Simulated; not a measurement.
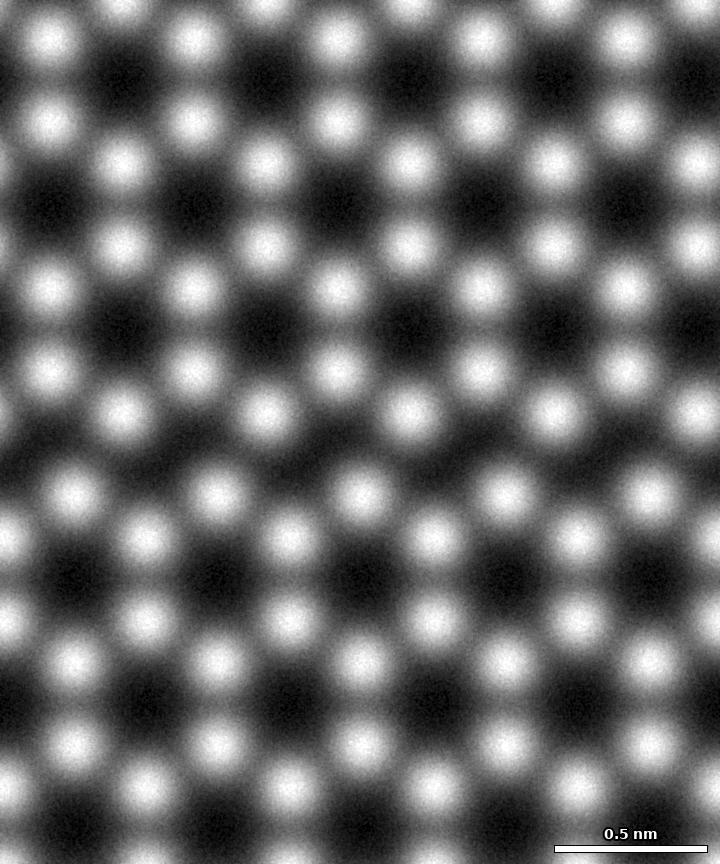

Integrated-DPC-like image of GeSe (P6_3mc, No. 186) along [001]. Simulated as the projected potential of neutral atoms (B = 0.5 Å²) blurred by a 1.30 Å probe, the thin-sample limit of integrated differential phase contrast. The display is stretched by a gamma of 0.65; percentages refer to the linear signal. Shot noise was added.

One planar defect was built into the perfect crystal by geometry alone, without relaxation. Host structure: the end point of a relaxation with DFT, PAW plane waves, pbe; the starting structure was generated, so it need not be a known form of this composition.

Where does the periodic pattern break, and how?

A planar fault (a stacking fault or antiphase boundary) runs horizontally about 15 Å below the top edge. The part above it is shifted along the boundary by 1/3 of the 4.79 Å repeat of the rows (1.6 Å to the right, the same as 3.2 Å to the left); both parts keep the same orientation.

Cost: the run behind this (4 atoms in its input) needed 93 s on 2 threads (processor not recorded). The command was `dft run input.yaml --threads 2 --pin off --max-ram 3584MiB --backend cpu --events-out ev --progress --plain --runs-dir out`. The program was a development build.
